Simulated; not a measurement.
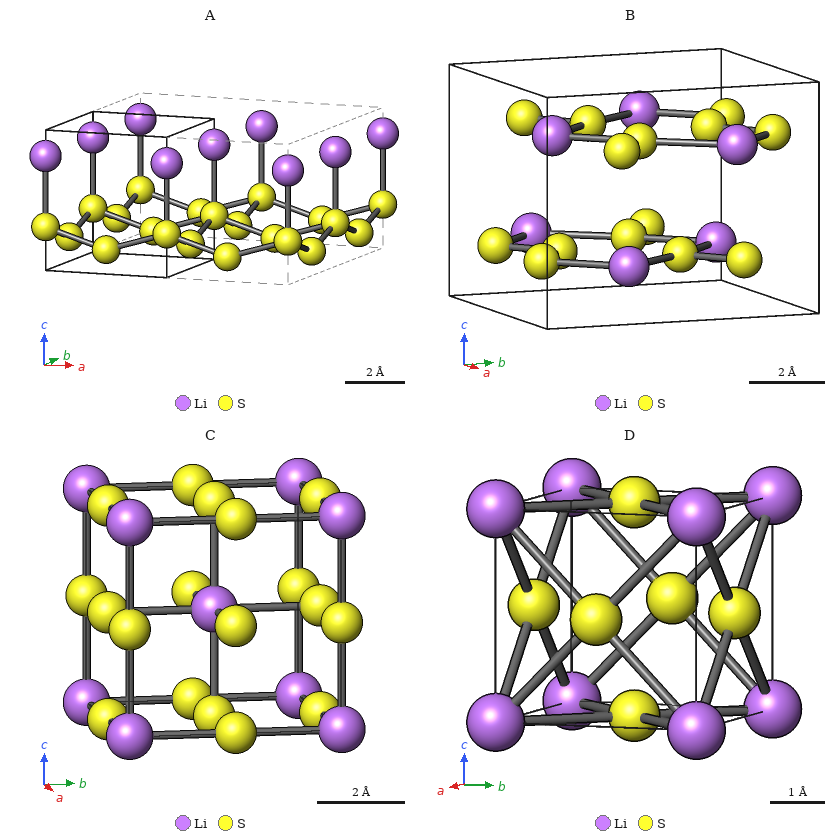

Four structures of LiS₃, each relaxed to rest (conventional cells in solid outline, small ones repeated, each panel with its own scale). Method: DFT PBE, scalar-relativistic, plane waves, PAW, without spin polarisation.

> Name the structure in each panel.

A: 4 atoms a cell on a primitive tetragonal lattice, P4mm; B: 16 atoms a cell on a base-centred orthorhombic lattice, Cmcm; C: 8 atoms a cell on a body-centred cubic lattice, Im-3m; D: Cu₃Au (L1₂) type, Pm-3m.

> Rank them by energy, lowest first.

B, then C (+136 meV/atom), A (+406 meV/atom) and D (+637 meV/atom), energies at zero smearing.

> Collect the results in a table.

| panel | structure | E − E(lowest) (meV/atom) | volume (Å³/atom) | gap (eV) |
| --- | --- | --- | --- | --- |
| B | Cmcm | 0 | 21.4 | metal |
| C | Im-3m | 136 | 15.9 | metal |
| A | P4mm | 406 | 24.1 | metal |
| D | Pm-3m | 637 | 16.1 | metal |

Some of these may be structure types tried for this composition rather than known phases, and the most stable form need not be among them. Gaps are taken on the k-mesh, the band path or extra points of each run.

Cost: 4 timed runs behind this (PBE cell relaxation; inputs of 4 to 8 atoms) needed 13 s to 2.8 min of wall time each, on one thread of various AMD EPYC and Arm Neoverse processors. The hosts were shared, so the times are rough. The program was a development build.
